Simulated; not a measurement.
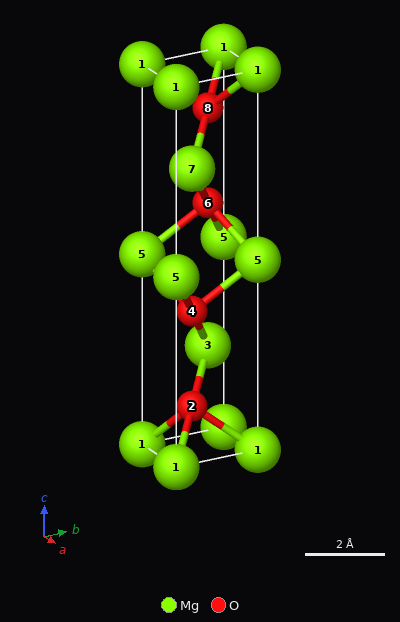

Fig. 1: The input geometry (ball-and-stick view of the cell of the calculation, seen slightly off an axis; atoms are numbered from 1 in the order of the input).

MgO: geometry relaxation (part 1 of 2)

System: MgO (P6₃/mmc, 8 atoms in the cell).
Method: DFT PBE, scalar-relativistic, plane waves, PAW, no spin polarisation.

The structure was built on a prototype by a generator; it need not be a known phase. It belongs to a series of runs on one base structure; here: stacking ABAC. Figures and captions count atoms from 1; the log counts them from 0 in places.

## Output
```
Engine: dft, aarch64-unknown-linux-gnu
Pseudopotentials: kind: paw
Pseudopotential: Mg, paw, valence charge 10, recommended cutoff 420 eV (normal), Mg.paw
Pseudopotential: O, paw, valence charge 6, recommended cutoff 420 eV (normal), O.paw
Functional definition: PBE
  parameter kappa = 0.804
  parameter beta = 0.06672455060314922
  exchange = pbe_x(kappa = kappa, mu = beta*pi^2/3)
  correlation = pbe_c(beta = beta)
Crystal: 8 atoms, lattice volume = 76.967 Å³
Basis set: ecut = 420 eV, 1461 PW (Γ), exchange–correlation on 48×48×144 points (8 copies of the dense FFT grid, shifted against one another)
Bands: 40, of which v1, the nominal top of the filled ones, is band 32 counted from 1 (31 counted from 0)
Symmetry: 24 space group operations
Space group: P63/mmc (ITA 194), of the structure as read, at distance tolerance 4.3e-5 Å
k-points: 38 of 432
Non-local potential: Mg, projectors of the file, l = 0: 3, l = 1: 2, l = 2: 1
Non-local potential: O, projectors of the file, l = 0: 2, l = 1: 2, l = 2: 1
PAW form: soft (Blöchl's): semilocal exchange-correlation on the pseudo side does not see the compensation charge
PAW one-centre angular grid: Mg, 110 points (default); XC on 64 Gauss nodes
PAW one-centre angular grid: O, 110 points (default); XC on 64 Gauss nodes
Initial density: superposition of atomic densities (neutral atoms: chi_scale 0, normalization atom), corrected by the library's trained network
Initial wavefunctions: pseudopotential atomic-orbital guess
Functional: x = pbe(κ = 0.804, μ = 0.2195149727645171), c = pbe(β = 0.06672455060314922)
SCF iter   1: F=—  HF=-9975.404783 eV  |F-HF|=—  |Δ(HF+E_count)|=         —  Δρ=9.02e-4  dr2=5.31e-4  ethr=1.77e-3  ⟨swp⟩=6.3  Hψ=6543  notcnv=0  defer=1
preconditioner: auto → Resta (q_TF=auto, 2.646 Å⁻¹)  ε∞=3.5  [insulator: Δε(μ)=3.405 eV  Ē_g=15.285 eV  σ=0.020 eV  W_gap=1.00  n_scr=26 (ndim 8)  ℏωp=23.9 eV  f_vac=0.000  D(μ)=0.00/eV (n_scr^D=0)  ε∞_Penn≈3.5]
SCF iter   2: F=—  HF=-9975.404743 eV  |F-HF|=—  |Δ(HF+E_count)|=   4.02e-5  Δρ=5.03e-4  dr2=1.82e-4  ethr=8.29e-7  ⟨swp⟩=2.1  Hψ=3124  notcnv=0  defer=64
SCF iter   3: F=—  HF=-9975.405003 eV  |F-HF|=—  |Δ(HF+E_count)|=   2.60e-4  Δρ=1.34e-4  dr2=8.73e-6  ethr=2.85e-7  ⟨swp⟩=2.0  Hψ=1942  notcnv=0  defer=64
SCF iter   4: F=—  HF=-9975.404903 eV  |F-HF|=—  |Δ(HF+E_count)|=   9.99e-5  Δρ=4.37e-5  dr2=9.00e-7  ethr=1.36e-8  ⟨swp⟩=2.2  Hψ=2491  notcnv=0  defer=64
iter 5 did not close the SCF: its close was put off for the readings that it lacked (scf_convergence_deferred on its scf_iter line)
SCF iter   5: F=-9975.404903 eV  HF=-9975.404904 eV  |F-HF|=6.08e-8  |Δ(HF+E_count)|=   3.65e-7  Δρ=1.22e-5  dr2=7.23e-8  ethr=1.41e-9  ⟨swp⟩=2.0  Hψ=2632  notcnv=0  defer=64
SCF iter   6: F=-9975.404903 eV  HF=-9975.404903 eV  |F-HF|=2.35e-9  |Δ(HF+E_count)|=   2.23e-8  Δρ=2.59e-6  dr2=2.96e-9  ethr=1.13e-10  ⟨swp⟩=9.4  Hψ=9780  notcnv=0
SCF 1 converged in 6 iterations: F = -9975.404903 eV  dr2 = 2.96e-9
  greatest PAW one-centre occupation: 1.000 electrons in one spin orbital (limit 2), on the Mg atom at site 4 (counted from 0), in its partial waves of l = 0
relax step   1: F+E_penalty+E_count = -9975.40490348 eV  Δ(F+E_penalty+E_count) = +0.000e0 eV  max|allowed force component| = 1.067e0 eV/Å  Δτ_max = 0.0000 Å  P = +3.213 GPa  Ω = 76.967 Å³  (6 SCF iters, dr2 threshold 1.00e-7 eV, accepted)
Crystal: 8 atoms, lattice volume = 77.429 Å³
Basis set: ecut = 420 eV, 1499 PW (Γ), exchange–correlation on 48×48×144 points (8 copies of the dense FFT grid, shifted against one another)
Initial density: handed on by an earlier stage of this run
Initial wavefunctions: those handed on with the density
iter 1 solved again at ethr=1.35e-5 eV; its pass at ethr=3.10e-3 eV (dr2=8.64e-3 eV) is discarded
SCF iter   1: F=—  HF=-9975.545469 eV  |F-HF|=—  |Δ(HF+E_count)|=         —  Δρ=6.31e-3  dr2=9.18e-3  ethr=1.35e-5  ⟨swp⟩=2.9  Hψ=8530  notcnv=0
preconditioner: auto → Resta (q_TF=auto, 2.643 Å⁻¹)  ε∞=3.4  [insulator: Δε(μ)=3.750 eV  Ē_g=15.306 eV  σ=0.020 eV  W_gap=1.00  n_scr=26 (ndim 8)  ℏωp=23.9 eV  f_vac=0.000  D(μ)=0.00/eV (n_scr^D=0)  ε∞_Penn≈3.4]
SCF iter   2: F=—  HF=-9975.546768 eV  |F-HF|=—  |Δ(HF+E_count)|=   1.30e-3  Δρ=3.34e-3  dr2=3.11e-3  ethr=1.35e-5  ⟨swp⟩=2.0  Hψ=1804  notcnv=0
SCF iter   3: F=—  HF=-9975.547769 eV  |F-HF|=—  |Δ(HF+E_count)|=   1.00e-3  Δρ=3.48e-4  dr2=8.61e-5  ethr=4.86e-6  ⟨swp⟩=2.0  Hψ=2432  notcnv=0
SCF iter   4: F=—  HF=-9975.547722 eV  |F-HF|=—  |Δ(HF+E_count)|=   4.78e-5  Δρ=1.15e-4  dr2=6.36e-6  ethr=1.34e-7  ⟨swp⟩=2.0  Hψ=1962  notcnv=0
iter 5 did not close the SCF: its close was put off for the readings that it lacked (scf_convergence_deferred on its scf_iter line)
SCF iter   5: F=-9975.547721 eV  HF=-9975.547721 eV  |F-HF|=1.76e-8  |Δ(HF+E_count)|=   2.51e-7  Δρ=1.43e-5  dr2=9.94e-8  ethr=9.94e-9  ⟨swp⟩=2.0  Hψ=1976  notcnv=0
SCF iter   6: F=-9975.547721 eV  HF=-9975.547721 eV  |F-HF|=1.44e-9  |Δ(HF+E_count)|=   4.06e-8  Δρ=2.25e-6  dr2=2.02e-9  ethr=1.55e-10  ⟨swp⟩=6.1  Hψ=8724  notcnv=0
SCF 2 converged in 6 iterations: F = -9975.547721 eV  dr2 = 2.02e-9
relax step   2: F+E_penalty+E_count = -9975.54772129 eV  Δ(F+E_penalty+E_count) = -1.428e-1 eV  max|allowed force component| = 1.144e-1 eV/Å  Δτ_max = 0.0283 Å  P = +1.141 GPa  Ω = 77.429 Å³  energy of the carried Pulay correction = -1.729e-3 eV  (6 SCF iters, dr2 threshold 8.00e-7 eV, accepted)
Crystal: 8 atoms, lattice volume = 77.801 Å³
Basis set: ecut = 420 eV, 1509 PW (Γ), exchange–correlation on 48×48×144 points (8 copies of the dense FFT grid, shifted against one another)
iter 1 solved again at ethr=2.24e-6 eV; its pass at ethr=3.10e-3 eV (dr2=1.43e-3 eV) is discarded
SCF iter   1: F=—  HF=-9975.597612 eV  |F-HF|=—  |Δ(HF+E_count)|=         —  Δρ=2.11e-3  dr2=1.34e-3  ethr=2.24e-6  ⟨swp⟩=2.6  Hψ=7935  notcnv=0
preconditioner: auto → Resta (q_TF=auto, 2.641 Å⁻¹)  ε∞=3.4  [insulator: Δε(μ)=3.714 eV  Ē_g=15.276 eV  σ=0.020 eV  W_gap=1.00  n_scr=26 (ndim 8)  ℏωp=23.8 eV  f_vac=0.000  D(μ)=0.00/eV (n_scr^D=0)  ε∞_Penn≈3.4]
SCF iter   2: F=—  HF=-9975.597783 eV  |F-HF|=—  |Δ(HF+E_count)|=   1.70e-4  Δρ=1.14e-3  dr2=4.72e-4  ethr=2.09e-6  ⟨swp⟩=1.0  Hψ=1520  notcnv=0
SCF iter   3: F=—  HF=-9975.597823 eV  |F-HF|=—  |Δ(HF+E_count)|=   4.08e-5  Δρ=1.35e-4  dr2=9.15e-6  ethr=7.38e-7  ⟨swp⟩=2.0  Hψ=2124  notcnv=0
iter 4 did not close the SCF: its close was put off for the readings that it lacked (scf_convergence_deferred on its scf_iter line)
SCF iter   4: F=-9975.597828 eV  HF=-9975.597828 eV  |F-HF|=2.22e-8  |Δ(HF+E_count)|=   4.79e-6  Δρ=1.52e-5  dr2=1.52e-7  ethr=1.43e-8  ⟨swp⟩=2.8  Hψ=2736  notcnv=0
iter 5 did not close the SCF: its close was put off for the readings that it lacked (scf_convergence_deferred on its scf_iter line)
SCF iter   5: F=-9975.597828 eV  HF=-9975.597828 eV  |F-HF|=3.98e-9  |Δ(HF+E_count)|=   9.70e-9  Δρ=5.01e-6  dr2=1.10e-8  ethr=2.37e-10  ⟨swp⟩=2.0  Hψ=2732  notcnv=0
SCF iter   6: F=-9975.597828 eV  HF=-9975.597828 eV  |F-HF|=7.28e-12  |Δ(HF+E_count)|=   4.89e-9  Δρ=1.12e-6  dr2=9.01e-10  ethr=1.71e-11  ⟨swp⟩=5.1  Hψ=8326  notcnv=0
SCF 3 converged in 6 iterations: F = -9975.597828 eV  dr2 = 9.01e-10
relax step   3: F+E_penalty+E_count = -9975.59782820 eV  Δ(F+E_penalty+E_count) = -5.011e-2 eV  max|allowed force component| = 1.710e-1 eV/Å  Δτ_max = 0.0021 Å  P = +0.668 GPa  Ω = 77.801 Å³  energy of the carried Pulay correction = -3.115e-3 eV  (6 SCF iters, dr2 threshold 8.00e-7 eV, accepted)
Crystal: 8 atoms, lattice volume = 78.217 Å³
iter 1 solved again at ethr=7.64e-7 eV; its pass at ethr=3.10e-3 eV (dr2=4.89e-4 eV) is discarded
SCF iter   1: F=—  HF=-9975.601045 eV  |F-HF|=—  |Δ(HF+E_count)|=         —  Δρ=8.01e-4  dr2=4.46e-4  ethr=7.64e-7  ⟨swp⟩=2.4  Hψ=6962  notcnv=0
preconditioner: auto → Resta (q_TF=auto, 2.639 Å⁻¹)  ε∞=3.4  [insulator: Δε(μ)=3.627 eV  Ē_g=15.234 eV  σ=0.020 eV  W_gap=1.00  n_scr=26 (ndim 8)  ℏωp=23.8 eV  f_vac=0.000  D(μ)=0.00/eV (n_scr^D=0)  ε∞_Penn≈3.4]
SCF iter   2: F=—  HF=-9975.600930 eV  |F-HF|=—  |Δ(HF+E_count)|=   1.15e-4  Δρ=4.05e-4  dr2=1.16e-4  ethr=6.97e-7  ⟨swp⟩=2.4  Hψ=1959  notcnv=0
SCF iter   3: F=—  HF=-9975.600930 eV  |F-HF|=—  |Δ(HF+E_count)|=   5.91e-7  Δρ=7.14e-5  dr2=4.12e-6  ethr=1.81e-7  ⟨swp⟩=2.0  Hψ=1954  notcnv=0
iter 4 did not close the SCF: its close was put off for the readings that it lacked (scf_convergence_deferred on its scf_iter line)
SCF iter   4: F=-9975.600931 eV  HF=-9975.600931 eV  |F-HF|=1.46e-7  |Δ(HF+E_count)|=   1.25e-6  Δρ=1.82e-5  dr2=2.68e-7  ethr=6.43e-9  ⟨swp⟩=2.0  Hψ=1966  notcnv=0
iter 5 did not close the SCF: its close was put off for the readings that it lacked (scf_convergence_deferred on its scf_iter line)
SCF iter   5: F=-9975.600931 eV  HF=-9975.600931 eV  |F-HF|=7.82e-11  |Δ(HF+E_count)|=   1.66e-7  Δρ=2.71e-6  dr2=5.59e-9  ethr=4.19e-10  ⟨swp⟩=2.1  Hψ=1997  notcnv=0
SCF iter   6: F=-9975.600931 eV  HF=-9975.600931 eV  |F-HF|=3.07e-10  |Δ(HF+E_count)|=  6.89e-10  Δρ=8.65e-7  dr2=5.03e-10  ethr=8.74e-12  ⟨swp⟩=5.0  Hψ=8280  notcnv=0
SCF 4 converged in 6 iterations: F = -9975.600931 eV  dr2 = 5.03e-10
relax step   4: F+E_penalty+E_count = -9975.60093131 eV  Δ(F+E_penalty+E_count) = -3.103e-3 eV  max|allowed force component| = 2.367e-2 eV/Å  Δτ_max = 0.0103 Å  P = -0.107 GPa  Ω = 78.217 Å³  energy of the carried Pulay correction = -4.653e-3 eV  (6 SCF iters, dr2 threshold 8.00e-7 eV, accepted)
Crystal: 8 atoms, lattice volume = 78.160 Å³
iter 1 solved again at ethr=1.04e-8 eV; its pass at ethr=3.10e-3 eV (dr2=6.63e-6 eV) is discarded
SCF iter   1: F=—  HF=-9975.601275 eV  |F-HF|=—  |Δ(HF+E_count)|=         —  Δρ=9.73e-5  dr2=5.78e-6  ethr=1.04e-8  ⟨swp⟩=2.1  Hψ=6217  notcnv=0
preconditioner: auto → Resta (q_TF=auto, 2.639 Å⁻¹)  ε∞=3.4  [insulator: Δε(μ)=3.632 eV  Ē_g=15.241 eV  σ=0.020 eV  W_gap=1.00  n_scr=26 (ndim 8)  ℏωp=23.8 eV  f_vac=0.000  D(μ)=0.00/eV (n_scr^D=0)  ε∞_Penn≈3.4]
SCF iter   2: F=—  HF=-9975.601215 eV  |F-HF|=—  |Δ(HF+E_count)|=   5.95e-5  Δρ=4.60e-5  dr2=1.35e-6  ethr=9.03e-9  ⟨swp⟩=2.0  Hψ=1923  notcnv=0
SCF iter   3: F=—  HF=-9975.601215 eV  |F-HF|=—  |Δ(HF+E_count)|=   3.28e-8  Δρ=8.97e-6  dr2=5.34e-8  ethr=2.11e-9  ⟨swp⟩=2.0  Hψ=1983  notcnv=0
iter 4 did not close the SCF: its close was put off for the readings that it lacked (scf_convergence_deferred on its scf_iter line)
SCF iter   4: F=-9975.601215 eV  HF=-9975.601215 eV  |F-HF|=1.50e-9  |Δ(HF+E_count)|=   2.73e-8  Δρ=1.82e-6  dr2=2.86e-9  ethr=8.35e-11  ⟨swp⟩=2.2  Hψ=1968  notcnv=0
iter 5 did not close the SCF: its close was put off for the readings that it lacked (scf_convergence_deferred on its scf_iter line)
SCF iter   5: F=-9975.601215 eV  HF=-9975.601215 eV  |F-HF|=4.91e-11  |Δ(HF+E_count)|=   1.98e-9  Δρ=4.42e-7  dr2=9.82e-11  ethr=4.47e-12  ⟨swp⟩=2.1  Hψ=2073  notcnv=0
SCF iter   6: F=-9975.601215 eV  HF=-9975.601215 eV  |F-HF|=3.64e-12  |Δ(HF+E_count)|=  9.09e-12  Δρ=1.11e-7  dr2=9.51e-12  ethr=1.00e-12  ⟨swp⟩=4.6  Hψ=6893  notcnv=0
SCF 5 converged in 6 iterations: F = -9975.601215 eV  dr2 = 9.51e-12
relax step   5: F+E_penalty+E_count = -9975.60121550 eV  Δ(F+E_penalty+E_count) = -2.842e-4 eV  max|allowed force component| = 3.490e-4 eV/Å  Δτ_max = 0.0012 Å  P = +0.002 GPa  Ω = 78.160 Å³  energy of the carried Pulay correction = -4.444e-3 eV  (6 SCF iters, accepted)
Basis set: ecut = 420 eV, 1509 PW (Γ), exchange–correlation on 40×40×144 points (8 copies of the dense FFT grid, shifted against one another)
Initial wavefunctions: pseudopotential atomic-orbital guess (no wavefunctions were taken with the density)
iter 1 solved again at ethr=3.23e-8 eV; its pass at ethr=3.10e-3 eV (dr2=2.07e-5 eV) is discarded
SCF iter   1: F=—  HF=-9975.608710 eV  |F-HF|=—  |Δ(HF+E_count)|=         —  Δρ=3.31e-4  dr2=1.02e-5  ethr=3.23e-8  ⟨swp⟩=3.1  Hψ=10739  notcnv=0
preconditioner: auto → Resta (q_TF=auto, 2.639 Å⁻¹)  ε∞=3.4  [insulator: Δε(μ)=3.633 eV  Ē_g=15.241 eV  σ=0.020 eV  W_gap=1.00  n_scr=26 (ndim 8)  ℏωp=23.8 eV  f_vac=0.000  D(μ)=0.00/eV (n_scr^D=0)  ε∞_Penn≈3.4]
SCF iter   2: F=—  HF=-9975.608769 eV  |F-HF|=—  |Δ(HF+E_count)|=   5.93e-5  Δρ=1.67e-4  dr2=2.35e-6  ethr=1.60e-8  ⟨swp⟩=2.0  Hψ=2070  notcnv=0
SCF iter   3: F=—  HF=-9975.608799 eV  |F-HF|=—  |Δ(HF+E_count)|=   2.97e-5  Δρ=1.82e-5  dr2=3.07e-8  ethr=3.67e-9  ⟨swp⟩=2.0  Hψ=2128  notcnv=0
SCF iter   4: F=—  HF=-9975.608799 eV  |F-HF|=—  |Δ(HF+E_count)|=   2.84e-7  Δρ=1.69e-6  dr2=1.01e-9  ethr=4.79e-11  ⟨swp⟩=2.0  Hψ=2128  notcnv=0
iter 5 did not close the SCF: its close was put off for the readings that it lacked (scf_convergence_deferred on its scf_iter line)
SCF iter   5: F=-9975.608799 eV  HF=-9975.608799 eV  |F-HF|=3.64e-12  |Δ(HF+E_count)|=   2.33e-9  Δρ=3.18e-7  dr2=6.80e-11  ethr=1.57e-12  ⟨swp⟩=2.0  Hψ=2118  notcnv=0
SCF iter   6: F=-9975.608799 eV  HF=-9975.608799 eV  |F-HF|=5.46e-12  |Δ(HF+E_count)|=  1.46e-11  Δρ=7.12e-8  dr2=2.69e-12  ethr=1.00e-12  ⟨swp⟩=4.0  Hψ=6856  notcnv=0
SCF 6 converged in 6 iterations: F = -9975.608799 eV  dr2 = 2.69e-12
relax step   6: F+E_penalty+E_count = -9975.60879912 eV  Δ(F+E_penalty+E_count) = -7.584e-3 eV  max|allowed force component| = 1.853e-3 eV/Å  Δτ_max = 0.0000 Å  P = +0.158 GPa  Ω = 78.160 Å³  stress off target by 4.44e-1 GPa  SCF on the basis re-selected at this cell (its energy is not comparable with the rows above)  (6 SCF iters)
basis re-selected at this cell: Δ(F+E_penalty+E_count) = -7.584e-3 eV, ΔP = +0.156 GPa vs the last step (what re-selecting the basis moved, of the pressure what is left beyond the Pulay correction that the steps carried, after the strain that the cell walked since its last selection, with what the two solves' SCF thresholds leave and, on support functions, any second-order correction that the steps lacked; it is no measure of the basis error at this ecutwfc). The dense FFT grid was sized anew with the basis: this SCF ran on 20×20×72 points, the steps before it on 24×24×72, so part of this shift can come from that change (see relax.cell in the input reference). This SCF's stress stands 4.44e-1 GPa from its target on what of the cell is left free (relax.cell.stress_tol is 5.00e-2 GPa) and its largest allowed force component is 1.85e-3 eV/Å (relax.f_tol is 1.00e-2 eV/Å): not within both, so this SCF does not close the relaxation
Crystal: 8 atoms, lattice volume = 78.244 Å³
iter 1 solved again at ethr=2.21e-8 eV; its pass at ethr=3.10e-3 eV (dr2=1.41e-5 eV) is discarded
SCF iter   1: F=—  HF=-9975.608626 eV  |F-HF|=—  |Δ(HF+E_count)|=         —  Δρ=1.52e-4  dr2=1.30e-5  ethr=2.21e-8  ⟨swp⟩=2.0  Hψ=6640  notcnv=0
preconditioner: auto → Resta (q_TF=auto, 2.638 Å⁻¹)  ε∞=3.4  [insulator: Δε(μ)=3.632 eV  Ē_g=15.230 eV  σ=0.020 eV  W_gap=1.00  n_scr=26 (ndim 8)  ℏωp=23.7 eV  f_vac=0.000  D(μ)=0.00/eV (n_scr^D=0)  ε∞_Penn≈3.4]
SCF iter   2: F=—  HF=-9975.608600 eV  |F-HF|=—  |Δ(HF+E_count)|=   2.58e-5  Δρ=6.93e-5  dr2=2.97e-6  ethr=2.04e-8  ⟨swp⟩=2.1  Hψ=1911  notcnv=0
iter 3 did not close the SCF: its close was put off for the readings that it lacked (scf_convergence_deferred on its scf_iter line)
SCF iter   3: F=-9975.608600 eV  HF=-9975.608600 eV  |F-HF|=2.01e-8  |Δ(HF+E_count)|=   1.55e-7  Δρ=1.45e-5  dr2=1.73e-7  ethr=4.64e-9  ⟨swp⟩=2.0  Hψ=1922  notcnv=0
iter 4 did not close the SCF: its close was put off for the readings that it lacked (scf_convergence_deferred on its scf_iter line)
SCF iter   4: F=-9975.608600 eV  HF=-9975.608600 eV  |F-HF|=1.56e-9  |Δ(HF+E_count)|=   3.92e-8  Δρ=2.94e-6  dr2=5.07e-9  ethr=2.71e-10  ⟨swp⟩=2.0  Hψ=1889  notcnv=0
iter 5 did not close the SCF: its close was put off for the readings that it lacked (scf_convergence_deferred on its scf_iter line)
SCF iter   5: F=-9975.608600 eV  HF=-9975.608600 eV  |F-HF|=1.91e-10  |Δ(HF+E_count)|=   1.88e-9  Δρ=7.49e-7  dr2=1.84e-10  ethr=7.92e-12  ⟨swp⟩=2.0  Hψ=2700  notcnv=0
SCF iter   6: F=-9975.608600 eV  HF=-9975.608600 eV  |F-HF|=1.46e-11  |Δ(HF+E_count)|=  9.64e-11  Δρ=1.67e-7  dr2=1.14e-11  ethr=1.00e-12  ⟨swp⟩=4.8  Hψ=6656  notcnv=0
SCF 7 converged in 6 iterations: F = -9975.608600 eV  dr2 = 1.14e-11
relax step   7: F+E_penalty+E_count = -9975.60860022 eV  Δ(F+E_penalty+E_count) = +1.989e-4 eV  max|allowed force component| = 8.737e-4 eV/Å  Δτ_max = 0.0004 Å  P = -0.011 GPa  Ω = 78.244 Å³  energy of the carried Pulay correction = -3.199e-4 eV  (6 SCF iters, dr2 threshold 4.93e-7 eV, accepted)
iter 1 solved again at ethr=8.33e-9 eV; its pass at ethr=3.10e-3 eV (dr2=5.33e-6 eV) is discarded
SCF iter   1: F=—  HF=-9975.609022 eV  |F-HF|=—  |Δ(HF+E_count)|=         —  Δρ=1.43e-5  dr2=2.50e-8  ethr=8.33e-9  ⟨swp⟩=3.1  Hψ=11287  notcnv=0
preconditioner: auto → Resta (q_TF=auto, 2.638 Å⁻¹)  ε∞=3.4  [insulator: Δε(μ)=3.634 eV  Ē_g=15.230 eV  σ=0.020 eV  W_gap=1.00  n_scr=26 (ndim 8)  ℏωp=23.7 eV  f_vac=0.000  D(μ)=0.00/eV (n_scr^D=0)  ε∞_Penn≈3.4]
SCF iter   2: F=—  HF=-9975.608999 eV  |F-HF|=—  |Δ(HF+E_count)|=   2.34e-5  Δρ=6.91e-6  dr2=5.03e-9  ethr=3.91e-11  ⟨swp⟩=2.2  Hψ=2747  notcnv=0
SCF iter   3: F=—  HF=-9975.608999 eV  |F-HF|=—  |Δ(HF+E_count)|=   1.38e-8  Δρ=2.35e-6  dr2=6.69e-10  ethr=7.87e-12  ⟨swp⟩=2.0  Hψ=2152  notcnv=0
iter 4 did not close the SCF: its close was put off for the readings that it lacked (scf_convergence_deferred on its scf_iter line)
SCF iter   4: F=-9975.608999 eV  HF=-9975.608999 eV  |F-HF|=1.82e-11  |Δ(HF+E_count)|=   1.96e-9  Δρ=2.07e-7  dr2=4.96e-12  ethr=1.05e-12  ⟨swp⟩=2.0  Hψ=2128  notcnv=0
iter 5 did not close the SCF: its close was put off for the readings that it lacked (scf_convergence_deferred on its scf_iter line)
SCF iter   5: F=-9975.608999 eV  HF=-9975.608999 eV  |F-HF|=1.82e-12  |Δ(HF+E_count)|=  2.00e-11  Δρ=3.13e-8  dr2=2.78e-13  ethr=1.00e-12  ⟨swp⟩=1.0  Hψ=1520  notcnv=0
iter 6 did not close the SCF: its close was put off for the readings that it lacked (scf_convergence_deferred on its scf_iter line)
SCF iter   6: F=-9975.608999 eV  HF=-9975.608999 eV  |F-HF|=1.82e-12  |Δ(HF+E_count)|=  3.64e-12  Δρ=3.89e-9  dr2=9.49e-15  ethr=1.00e-12  ⟨swp⟩=1.0  Hψ=1520  notcnv=0
iter 7 did not close the SCF: its close was put off for the readings that it lacked (scf_convergence_deferred on its scf_iter line)
SCF iter   7: F=-9975.608999 eV  HF=-9975.608999 eV  |F-HF|=0.00e0  |Δ(HF+E_count)|=    0.00e0  Δρ=1.04e-9  dr2=3.14e-16  ethr=1.00e-12  ⟨swp⟩=1.0  Hψ=1520  notcnv=0
SCF iter   8: F=-9975.608999 eV  HF=-9975.608999 eV  |F-HF|=1.82e-12  |Δ(HF+E_count)|=  1.82e-12  Δρ=2.21e-10  dr2=1.18e-17  ethr=1.00e-12  ⟨swp⟩=2.0  Hψ=3408  notcnv=0
SCF 8 converged in 8 iterations: F = -9975.608999 eV  dr2 = 1.18e-17
relax step   8: F+E_penalty+E_count = -9975.60899880 eV  Δ(F+E_penalty+E_count) = -3.986e-4 eV  max|allowed force component| = 8.196e-4 eV/Å  Δτ_max = 0.0000 Å  P = -0.008 GPa  Ω = 78.244 Å³  stress off target by 1.47e-2 GPa  SCF on the basis re-selected at this cell (its energy is not comparable with the rows above)  (8 SCF iters)
```

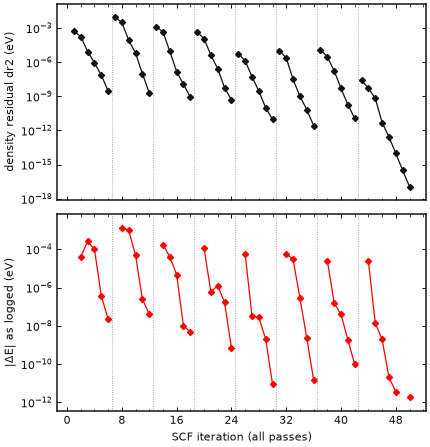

Fig. 2: Convergence of the self-consistent field: density residual dr2 and size of the energy change against the SCF iteration. The dotted lines part the SCF passes of the relaxation: geometry steps, rejected trials and re-solves on a re-selected basis. The 8 passes take 6 to 8 iterations each, 50 in all.

A run of the PBE cell relaxation behind this (8 atoms in its input) needed 35 s on one thread of Arm Neoverse V2, with a peak memory of 0.37 GiB. The command was `dft run input.yaml --threads 1 --pin off --max-ram 2560MiB --backend cpu --events-out ev --progress --plain --runs-dir out`. The host was shared, so the time is rough. The program was a development build.
